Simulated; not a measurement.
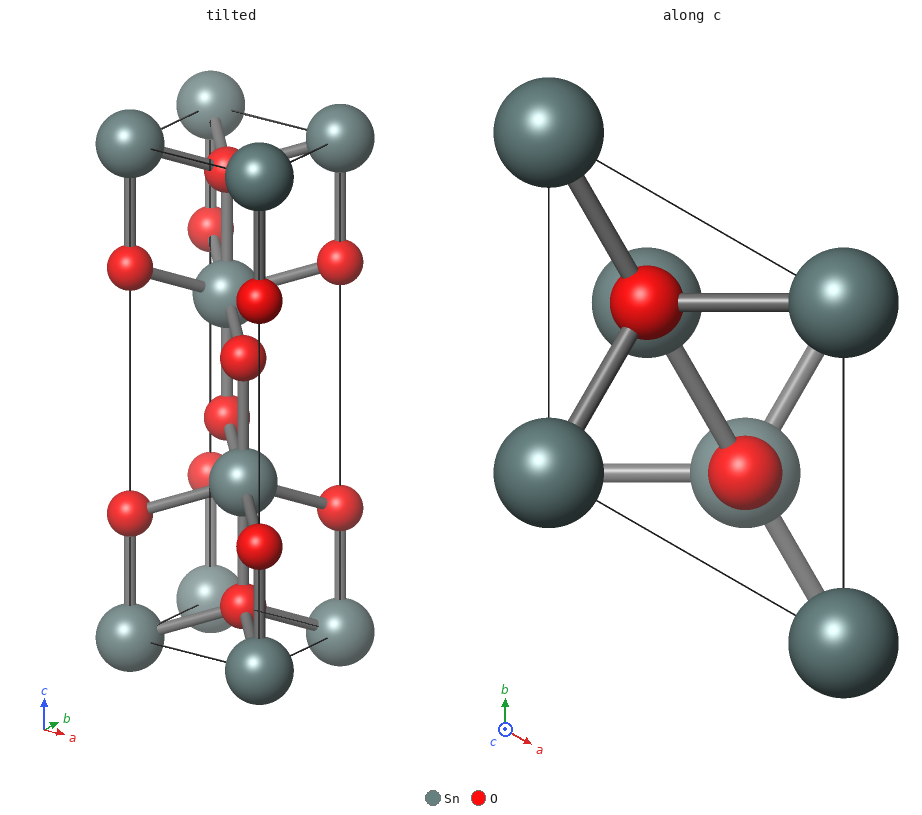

The image is a ball-and-stick drawing of a crystal, viewed slightly off an axis and along the c axis. The edges of the conventional unit cell are marked.

SnO2, space group R-3m (No. 166), a = 3.583 Å, b = 3.583 Å, c = 8.513 Å, α = 90.00°, β = 90.00°, γ = 120.00°. Starting structure: a structure type filled with these elements by a generator (whether the compound takes this form wasn't checked). The cell was then strained or its atoms displaced on purpose. The program was used for an electronic-structure calculation on it.

This one geometry was computed with an electronic-structure code (DFT, plane waves, PAW) at three levels of theory: HSE06, PBE and r2SCAN. It was relaxed with r2SCAN and then strained.

### Which level gives the highest pressure at this volume, and what does that say about its equilibrium volume?

Highest: PBE (17.0 GPa), which points to the largest equilibrium volume. Lowest, with the smallest volume: HSE06 (4.8 GPa). Levels within 0.5 GPa of each other can't be told apart.

### How does the band gap change with the level of theory?

PBE: a gap of 0.61 eV, indirect; r2SCAN: a gap of 1.18 eV, indirect; HSE06: a gap of 2.06 eV, indirect.

### Collect the results in a table.

| level | cutoff (eV) | k-mesh of the run's cell | gap (eV) | pressure (GPa) |
| --- | --- | --- | --- | --- |
| HSE06 | 420 | 6×6×6 | 2.06 | 4.8 |
| PBE | 420 | 8×8×8 | 0.61 | 17.0 |
| r2SCAN | 500 | 8×8×8 | 1.18 | 7.6 |

Gaps are taken on the k-mesh, the band path or extra points of each run.

Wall times with 3 atoms in the input: PBE single point, 4.7 s; r2SCAN single point, 8.4 s; HSE06 single point, 2.6 min. They ran on 2 threads (processor not recorded). This isn't a like-for-like benchmark. The program was a development build.
